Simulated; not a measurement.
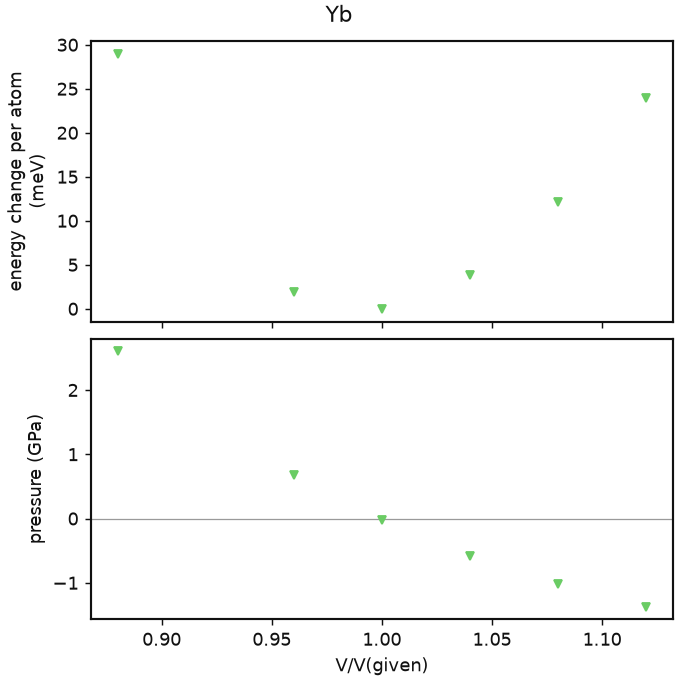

The figure shows the energy change per atom and pressure against V/V(given) for Yb, space group P6/mmm (No. 191).

Structure:
```
Yb
1.0
     5.99797    0.00000    0.00000
    -2.99899    5.19440    0.00000
     0.00000    0.00000    3.57793
Yb
3
Direct
  0.00000 0.00000 0.00000
  0.33333 0.66667 0.50000
  0.66667 0.33333 0.50000
```

Computed with an electronic-structure code: plane-wave DFT, scalar-relativistic PAW made under PBE with cores redone for the functional, no dispersion; the given relaxed cell is scaled uniformly, energy at zero smearing counts from the unscaled cell, pressure at the given Fermi-Dirac smearing is positive in compression. Level: BLYP, no spin polarisation.

wave cutoff 420 eV; smearing width 0.1 eV; k mesh 7×7×10.

V(given) is 37.16 Å³/atom.

The point at V/V(given) 0.92 is left out of the plot. What does the calculation give there?

```json
{"V/V(given)": "0.92", "energy change per atom (meV)": "10.96", "pressure (GPa)": "1.53"}
```

Timing: 7 timed runs behind this (BLYP equation of state; inputs of 3 atoms) needed 13 to 24 s of wall time each (median 18 s), on 2 threads (processor not recorded). The program was a development build.
